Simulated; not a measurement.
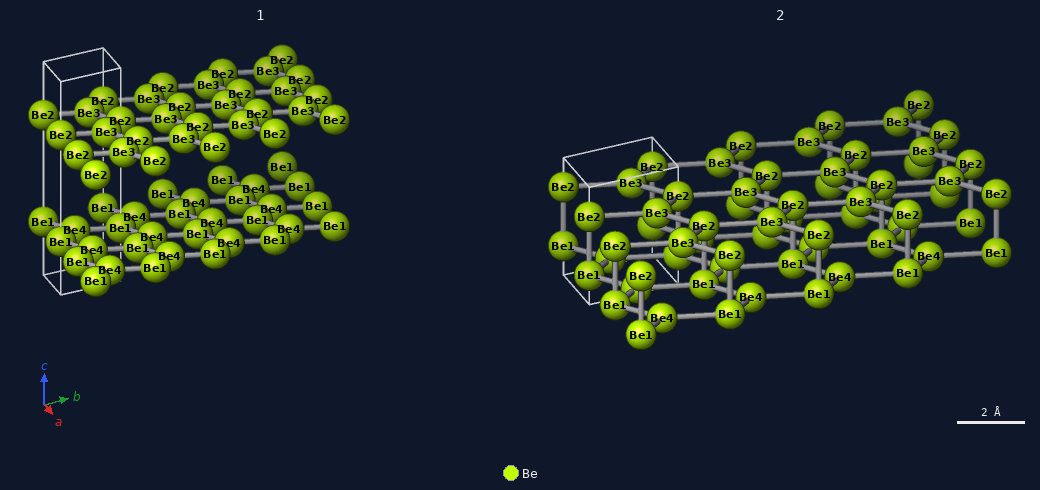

Two geometries of a crystal of Be (built on the graphite_194 type) (coarse preliminary run), drawn at one scale. One is the start of a relaxation, the other its converged end. Style: ball-and-stick. Shown: the cell of the calculation, repeated 3 × 4 × 1 with one cell outlined, slightly off an axis.

Method: DFT r2SCAN, scalar-relativistic, plane waves, PAW. (plane-wave cutoff 500 eV; k-point mesh 9 × 9 × 4; occupations gaussian; smearing width 0.1 eV; no spin polarisation; cell and atoms relaxed; force threshold 0.04 eV/Å; at most 70 steps)

Which one is relaxed?

Structure 2 is the relaxed one. Case: graphite type (P6_3/mmc, No. 194). The atoms keep their places relative to the cell (all moves are under 0.005 Å). The volume changes by +21.7 %, with a = b 2.439 → 3.628 Å (+48.7 %), c 6.643 → 3.655 Å (−45.0 %). Near-neighbour distances that change, for instance: Be1–Be2 3.322 → 1.827 Å, Be1–Be4 1.408 → 2.094 Å. New near contacts form: Be1–Be2 (3.32 → 1.83 Å). The space group stays P6_3/mmc (No. 194). The energy falls by 5053 meV per atom in 17 accepted moves (19 points after the start). All forces vanish by symmetry, so only the cell relaxes. Pressure: 134.55 GPa at the start and 0.08 GPa at the end. The SCF was repeated twice at an unchanged geometry on a basis and grid sized afresh for the cell, which shifted the energy by 13.4 meV per atom at most. The run took about 60 core-seconds on a shared host.
